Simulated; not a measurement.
PbF$_{2}$: band-structure calculation

- system: PbF$_{2}$ (Fm-3m, 3 atoms in the cell)
- method: DFT r2SCAN, spin-orbit coupling, plane waves, PAW

It belongs to a series of runs on one base structure; here: spin-orbit coupling: bands, spin texture, Fermi surface. Figures and captions count atoms from 1; the log counts them from 0 in places.

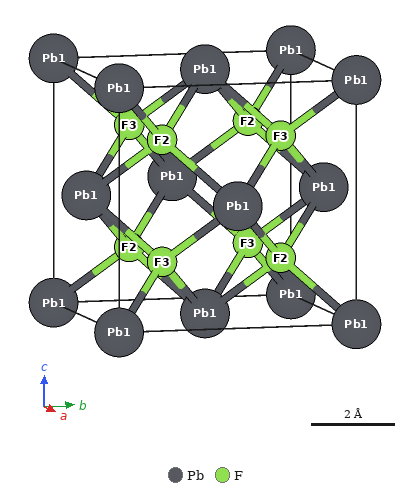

**Figure 1.** The structure as given in the input (ball-and-stick view of the cell 4 times as large as that of the calculation, set on its symmetry axes, seen slightly off an axis; atoms are numbered from 1 in the order of the input). An atom can appear more than once, as a periodic image. Near neighbours in the periodic cell (some may lie outside the picture): Pb has 8 F at 2.57 Å; F has 4 Pb at 2.57 Å.

### The input
```yaml
crystal:
  lattice:
    - [0.0, 2.9698479669, 2.9698479669]
    - [2.9698479669, 0.0, 2.9698479669]
    - [2.9698479669, 2.9698479669, 0.0]
  atoms:
    - { symbol: Pb, position: [0.0, 0.0, 0.0] }
    - { symbol: F, position: [0.25, 0.25, 0.25] }
    - { symbol: F, position: [0.75, 0.75, 0.75] }
basis:
  ecutwfc: 500
  ecutrho_ratio: 4
kpoints:
  mp_grid: { grid: [8, 8, 8] }
  band_path:
    path:
      - [[0.0, 0.0, 0.0], [0.5, 0.0, 0.5], [0.625, 0.25, 0.625]]
      - [[0.375, 0.375, 0.75], [0.0, 0.0, 0.0], [0.5, 0.5, 0.5], [0.5, 0.25, 0.75], [0.5, 0.0, 0.5]]
    npoints: 10
hamiltonian:
  xc: r2scan
scf:
  occupations: { method: gaussian, width: 0.05 }
output:
  forces: true
  stress: true
  eigenvalues: true
  populations: true
  eigenstates:
    nscf_kmesh: { grid: [12, 12, 12] }
    de_dk: true
    e_range: [-2.5, 7.446634875289]
  write_density: true
  write_potential: true
  elf: true
  volumetric_format: npy
magnetization:
  noncollinear: true
  spin_orbit: true
```

Run on 4 threads of Intel Xeon @ 3.00GHz (Skylake/Cascade Lake), 16 GiB of memory available, shared host.

Launched with:
```bash
dft run input.yaml --threads 4 --pin off --max-ram 9216MiB --backend cpu --events-out ev --progress --plain --runs-dir out
```

### What the program printed
```
Engine: dft, x86_64-unknown-linux-gnu
Pseudopotentials: kind: paw_fr
Pseudopotential: Pb, paw_fr, valence charge 14, recommended cutoff 500 eV (meta_gga), Pb.paw#standard-fr
Pseudopotential: F, paw_fr, valence charge 7, recommended cutoff 500 eV (meta_gga), F.paw#standard-fr
Functional definition: r2SCAN
  parameter k0 = 0.174
  parameter k1 = 0.065
  parameter a1 = 4.9479
  exchange = r2scan_x(k0 = k0, k1 = k1, a1 = a1)
  correlation = r2scan_c
non-collinear run that drives no moment, with spin-orbit: no starting moment large enough to seed its density (crystal.atoms[].spin), no starting occupations that ask for one, no magnetisation constraint and no magnetic field, so the semilocal B_xc is pinned to zero
Crystal: 3 atoms, lattice volume = 52.388 Å³
Basis set: ecut = 500 eV, 1363 PW (Γ), exchange–correlation on 128×128×128 points (64 copies of the dense FFT grid, shifted against one another)
Bands: 36, of which v1, the nominal top of the filled ones, is band 28 counted from 1 (27 counted from 0)
Symmetry: 48 space group operations + 48 with time reversal
Magnetic group: BNS 225.117 (UNI 1619), of the structure as read, at distance tolerance 3.7e-5 Å
k-points: 29 of 512
Projection manifold: j_resolved (fully-relativistic pseudo-atomic orbitals)
Non-local potential: Pb, projectors of the file, l = 0: 2, l = 1: 4, l = 2: 4, l = 3: 4
Non-local potential: F, projectors of the file, l = 0: 2, l = 1: 4, l = 2: 2
PAW form: soft (Blöchl's): semilocal exchange-correlation on the pseudo side does not see the compensation charge
PAW frozen core: Pb, regenerated for the run's functional (the file was generated under x = pbe(κ = 0.804, μ = 0.2195149727645171), c = pbe(β = 0.06672455060314922))
PAW frozen core: F, regenerated for the run's functional (the file was generated under x = pbe(κ = 0.804, μ = 0.2195149727645171), c = pbe(β = 0.06672455060314922))
PAW one-centre angular grid: Pb, 590 points (default); XC on 303 of its mesh's 2897 points in the sphere
PAW one-centre angular grid: F, 302 points (default); XC on 160 Gauss nodes
Initial density: superposition of atomic densities (chi_scale 0.1, normalization cell, long waves kept (reshape's long-wave potential 0.01 eV rms))
Initial wavefunctions: pseudopotential atomic-orbital guess
Functional: x = r2scan, c = r2scan; τ floored in thin density (d = 2e-4 eV/Å³)
SCF iter   1: F=—  HF=-13508.923290 eV  |F-HF|=—  |Δ(HF+E_count)|=         —  Δρ=6.58e-2  dr2=1.96e0  dr2_τ=2.60e-3  dr2_m=0.00e0 (ungated)  ethr=3.10e-3  |M|=0.00e0 ∫|m|=0.00e0 μB  |m|>n=0.0e0 m-floor=0.0e0 τ_xc=0.0e0  β_m=0.30  ⟨swp⟩=9.5  Hψ=2865  notcnv=0  defer=10
preconditioner: auto → none  [insulator: Δε(μ)=3.679 eV  Ē_g=18.209 eV  σ=0.050 eV  W_gap=1.00  n_scr=14 (ndim 8)  ℏωp=27.1 eV  f_vac=0.065  D(μ)=0.00/eV (n_scr^D=0)  ε∞_Penn≈3.2]
SCF iter   2: F=—  HF=-13508.388620 eV  |F-HF|=—  |Δ(HF+E_count)|=   5.35e-1  Δρ=2.49e-2  dr2=3.38e-1  dr2_τ=7.49e-3  dr2_m=0.00e0 (ungated)  ethr=3.10e-3  |M|=0.00e0 ∫|m|=0.00e0 μB  |m|>n=0.0e0 m-floor=0.0e0 τ_xc=0.0e0  β_m=0.37  ⟨swp⟩=3.0  Hψ=1158  notcnv=0  defer=60
SCF iter   3: F=—  HF=-13508.361906 eV  |F-HF|=—  |Δ(HF+E_count)|=   2.67e-2  Δρ=1.30e-2  dr2=4.87e-2  dr2_τ=1.85e-3  dr2_m=0.00e0 (ungated)  ethr=1.21e-3  |M|=0.00e0 ∫|m|=0.00e0 μB  |m|>n=0.0e0 m-floor=0.0e0 τ_xc=0.0e0  β_m=0.44  ⟨swp⟩=3.0  Hψ=1153  notcnv=0  defer=64
SCF iter   4: F=—  HF=-13508.395991 eV  |F-HF|=—  |Δ(HF+E_count)|=   3.41e-2  Δρ=5.44e-3  dr2=7.33e-3  dr2_τ=2.07e-4  dr2_m=0.00e0 (ungated)  ethr=1.74e-4  |M|=0.00e0 ∫|m|=0.00e0 μB  |m|>n=0.0e0 m-floor=0.0e0 τ_xc=0.0e0  β_m=0.63  ⟨swp⟩=3.0  Hψ=1005  notcnv=0  defer=64
SCF iter   5: F=—  HF=-13508.403302 eV  |F-HF|=—  |Δ(HF+E_count)|=   7.31e-3  Δρ=2.77e-4  dr2=1.49e-5  dr2_τ=5.62e-7  dr2_m=0.00e0 (ungated)  ethr=2.62e-5  |M|=0.00e0 ∫|m|=0.00e0 μB  |m|>n=0.0e0 m-floor=0.0e0 τ_xc=0.0e0  β_m=0.77  ⟨swp⟩=2.0  Hψ=777  notcnv=0  defer=64
SCF iter   6: F=—  HF=-13508.403314 eV  |F-HF|=—  |Δ(HF+E_count)|=   1.23e-5  Δρ=6.17e-5  dr2=1.83e-6  dr2_τ=3.20e-8  dr2_m=0.00e0 (ungated)  ethr=5.32e-8  |M|=0.00e0 ∫|m|=0.00e0 μB  |m|>n=0.0e0 m-floor=0.0e0 τ_xc=0.0e0  β_m=0.84  ⟨swp⟩=2.0  Hψ=896  notcnv=0  defer=64
SCF iter   7: F=—  HF=-13508.403316 eV  |F-HF|=—  |Δ(HF+E_count)|=   1.64e-6  Δρ=3.66e-6  dr2=3.20e-9  dr2_τ=1.22e-10  dr2_m=0.00e0 (ungated)  ethr=6.53e-9  |M|=0.00e0 ∫|m|=0.00e0 μB  |m|>n=0.0e0 m-floor=0.0e0 τ_xc=0.0e0  β_m=0.92  ⟨swp⟩=2.1  Hψ=902  notcnv=0  defer=64
SCF iter   8: F=—  HF=-13508.403316 eV  |F-HF|=—  |Δ(HF+E_count)|=   2.44e-9  Δρ=8.22e-7  dr2=1.79e-10  dr2_τ=4.18e-12  dr2_m=0.00e0 (ungated)  ethr=1.14e-11  |M|=0.00e0 ∫|m|=0.00e0 μB  |m|>n=0.0e0 m-floor=0.0e0 τ_xc=0.0e0  β_m=0.90  ⟨swp⟩=2.1  Hψ=854  notcnv=0  defer=64
SCF iter   9: F=-13508.403316 eV  HF=-13508.403316 eV  |F-HF|=7.28e-12  |Δ(HF+E_count)|=  7.46e-11  Δρ=1.18e-7  dr2=3.84e-12  dr2_τ=4.32e-14  dr2_m=0.00e0 (ungated)  ethr=1.00e-12  |M|=0.00e0 ∫|m|=0.00e0 μB  |m|>n=0.0e0 m-floor=0.0e0 τ_xc=0.0e0  ⟨swp⟩=11.9  Hψ=3137  notcnv=0
SCF 1 converged in 9 iterations: F = -13508.403316 eV  dr2 = 3.84e-12
  greatest PAW one-centre occupation: 0.982 electrons in one spin orbital (limit 2), on the Pb atom at site 0 (counted from 0), in its partial waves of l = 2
```

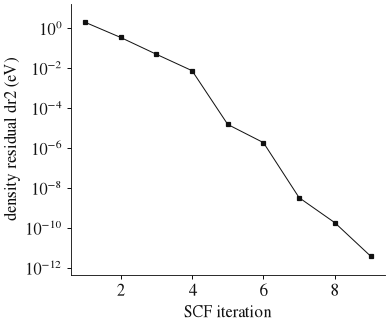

**Figure 2.** Convergence of the self-consistent field: density residual dr2 against the SCF iteration. The residual falls at every step.

```
NSCF: frozen V_eff on 62 k-points
NSCF: frozen V_eff on 72 k-points
SCF converged after 9 iterations
Magnetization: |M| = 0.0000 μB,  M = (+0.0000, +0.0000, +0.0000) μB
Absolute magnetization: 0.0000 μB (∫|m|)
  site 0: m = (+0.0000, +0.0000, +0.0000) μB, |m| = 0.0000 μB  (R = 1.06 Å)
  site 1: m = (+0.0000, +0.0000, +0.0000) μB, |m| = 0.0000 μB  (R = 1.06 Å)
  site 2: m = (+0.0000, +0.0000, +0.0000) μB, |m| = 0.0000 μB  (R = 1.06 Å)
Free energy (F): -13508.403316 eV
Harris-Foulkes:  -13508.403316 eV  (|F-HF|=7.28e-12)
Internal energy: -13508.403316 eV  (E = F + TS)
E sigma→0 (E₀):  -13508.403316 eV
Fermi energy:    6.802639 eV
--- Per-component energies (eV) ---
  E_band       = -147.308771
  E_kinetic    = 701.215493
  E_local      = -2265.344732  (includes V_loc(G=0)·N_el)
  E_nonlocal   = 496.896506
  E_hartree    = 871.992611
  E_xc         = -368.296042
  E_vxc        = -379.201138  (∫ρ·V_xc dr)
  E_paw        = -10801.319349  (= ΣΔE_a)
  E_vpaw       = -472.396505  (= ΣTr[D̂ρ^β])
  E_aug_tail   = 0.001933  (compensation charges beyond the density's cutoff)
  E_vtau       = 27.534476  (kinetic-family band-sum trace: ∫τ·v_τ [+ j·A + Jᵃ·Aᵃ] dr)
  E_ewald      = -2144.423249
  E_core_change = 0.873514  (= ΣΔE_core)
  E_smearing   = -0.000000  (= −TS)
  E_closure    = 0.000000  (closes the sum)
  Σ components = -13508.403316   (vs F -13508.403316, Δ=0.00e0)
--- Forces (eV/Å), atoms counted from 1 ---
  atom   1  Pb     0.00000000    -0.00000000    -0.00000000
  atom   2  F      0.00000000    -0.00000000    -0.00000000
  atom   3  F      0.00000000     0.00000000    -0.00000000
  max |Σ_I F_I| component: 2.54e-17 eV/Å
--- Stress (GPa, compression-positive) ---
       -0.824296      -0.000000      -0.000000
       -0.000000      -0.824296      -0.000000
        0.000000      -0.000000      -0.824296
  P = ⅓ Tr σ = -0.8243 GPa (-8.243 kbar)
--- Band table (eV; the first three rows and the last of 29) ---
  k-point 0: bands = ["-17.8353", "-17.8353", "-17.2632", "-17.2632", "-11.8184", "-11.8184", "-11.8184", "-11.8184", "-9.2739", "-9.2739", "-9.2370", "-9.2370", "-9.2370", "-9.2370", "0.0540", "0.0540", "1.9011", "1.9011", "1.9011", "1.9011", "1.9040", "1.9040", "2.2877", "2.2877", "2.4403", "2.4403", "2.4403", "2.4403", "10.0388", "10.0388", "12.5065", "12.5065", "12.5065", "12.5065", "15.2450", "15.2450"]
  k-point 1: bands = ["-17.8079", "-17.8079", "-17.2879", "-17.2879", "-11.8175", "-11.8175", "-11.8045", "-11.8045", "-9.2616", "-9.2616", "-9.2309", "-9.2309", "-9.2270", "-9.2270", "-0.2511", "-0.2511", "1.7783", "1.7783", "1.8638", "1.8638", "1.8817", "1.8817", "2.3196", "2.3196", "2.4093", "2.4093", "2.8465", "2.8465", "9.9868", "9.9868", "12.0500", "12.0500", "12.6410", "12.6410", "16.2366", "16.2366"]
  k-point 2: bands = ["-17.7357", "-17.7357", "-17.3527", "-17.3527", "-11.8156", "-11.8156", "-11.7722", "-11.7722", "-9.2551", "-9.2551", "-9.2161", "-9.2161", "-9.1802", "-9.1802", "-0.7865", "-0.7865", "1.5985", "1.5985", "1.7717", "1.7717", "1.8377", "1.8377", "2.2876", "2.2876", "2.3324", "2.3324", "3.6120", "3.6120", "9.7809", "9.7809", "11.7679", "11.7679", "12.9742", "12.9742", "17.6106", "17.6106"]
  k-point 28: bands = ["-17.5296", "-17.5296", "-17.5294", "-17.5294", "-11.7732", "-11.7732", "-11.7380", "-11.7380", "-9.2069", "-9.2069", "-9.1643", "-9.1643", "-9.1245", "-9.1245", "-1.8114", "-1.8114", "0.6738", "0.6738", "1.6658", "1.6658", "1.7631", "1.7631", "2.7429", "2.7429", "2.8686", "2.8686", "4.5405", "4.5405", "10.0075", "10.0075", "11.6023", "11.6023", "12.5353", "12.5353", "15.0254", "15.0254"]
--- Löwdin populations: 3 sites ---
  site symbol       q [e]
     0     Pb     12.7947
     1      F      7.5633
     2      F      7.5633
  spilling = 0.002809 (of n_electrons = 28.000000)
--- Fermi surface from the table of eigenstates not read: on its mesh, or on one of the eight of every second point, the electrons fill whole bands (an insulator's do; a metal wants a denser output.eigenstates.nscf_kmesh) ---
```

### File populations.tsv
```
# site	symbol	l	j	q
# orbitals = lowdin
# n_electrons = 28.000000
# spilling = 0.002809
0	Pb	0_6S	0.5	1.941304
0	Pb	1_6P	0.5	0.311714
0	Pb	1_6P	1.5	0.544120
0	Pb	2_5D	1.5	3.999177
0	Pb	2_5D	2.5	5.998415
1	F	0_2S	0.5	1.920401
1	F	1_2P	0.5	1.887653
1	F	1_2P	1.5	3.755261
2	F	0_2S	0.5	1.920401
2	F	1_2P	0.5	1.887653
2	F	1_2P	1.5	3.755261
```

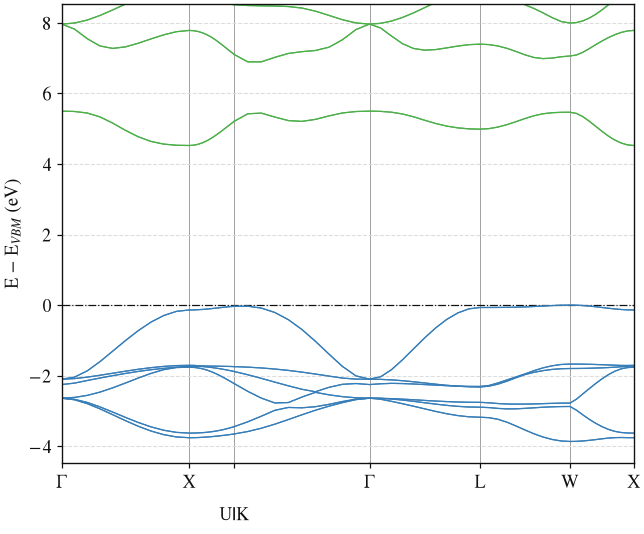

**Figure 3.** Band structure along Γ–X–U|K–Γ–L–W–X, with energies from the valence-band top. There is a gap of 4.52 eV on this path, indirect, from W to X.

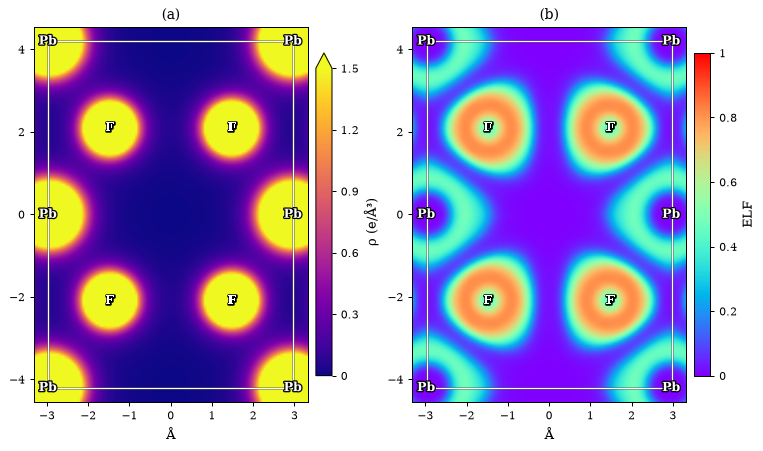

**Figure 4.** (a) valence electron density; (b) ELF on the (011) plane of the conventional cell. Atoms in the plane: Pb and F. Away from the nuclei the density in this plane falls to 0.004 e/Å³ at its lowest. The plotted fields are those of the smooth pseudo-waves, so they aren't physical inside the PAW spheres.

### Key numbers

- outcome: converged
- space group (tolerance 0.01 Å): Fm-3m (225)
- electrons treated: 28
- free energy: −13508.4033 eV
- Fermi energy: 6.803 eV
- gap on the k-point mesh: 4.52 eV
- gap on the band path: 4.52 eV
- net moment of the cell: 0.00 μB
- integrated absolute moment: 0.00 μB
- pressure: −0.82 GPa
- largest force (length of the vector): under 0.001 eV/Å
- wall time: 24 s (CPU time 80 s)
- peak memory: 0.77 GiB
